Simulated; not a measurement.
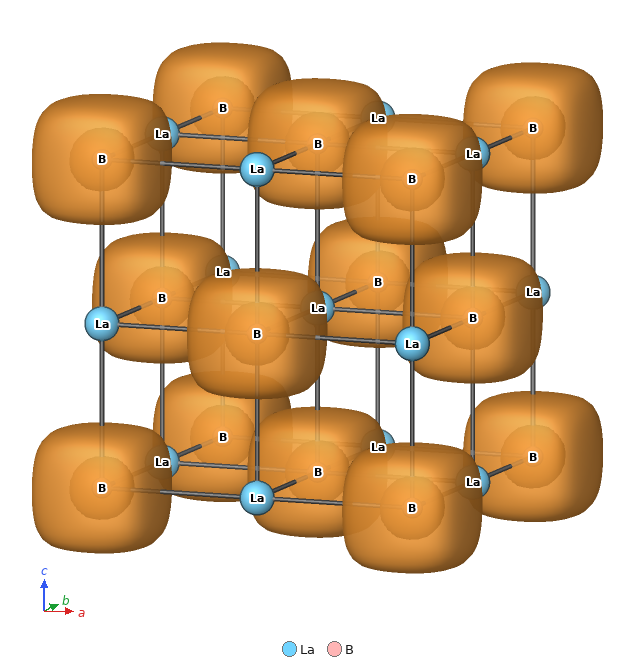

Figure 1: LaB. Isosurface of the electron localisation function at 0.6 (orange), seen slightly off an axis. Only the valence region is drawn (cores and ρ < 0.01 e/Å³ removed). Sticks mark near contacts.

Space group Fm-3m; started from the rocksalt prototype, which need not be the ambient phase; changed on purpose from its base cell (volume × 1.040); computed pressure about −2 GPa in this cell.

The calculation used DFT PBE, scalar-relativistic, plane waves, PAW.

Core electrons are frozen (PAW), and the valence fields are smoothed inside the atomic spheres.

Question: What do the ELF domains correspond to?

Answer: The surface consists of four regions wrapped around B (the valence shell of each), counted in one cell of 8 atoms. Regions shared between cells count once.

Values along some short contacts:
La–B (2.87 Å): the ELF peaks at about 0.80 in the valence shell of B, 0.8 Å from its nucleus, and drops to about 0.25 between the two atoms.

Question: Does the calculation give a band gap?

Answer: It is metallic or semimetallic at this level of theory: no gap opens.

Time and hardware: the PBE single point behind this (2 atoms in its input) took 1.2 s on 2 threads of Arm Neoverse V1, with a peak memory of 0.31 GiB. Command: `dft run input.yaml --threads 2 --pin off --max-ram 2662MiB --backend cpu --events-out ev --progress --plain --runs-dir out`. The host was shared, and the program was a development build.
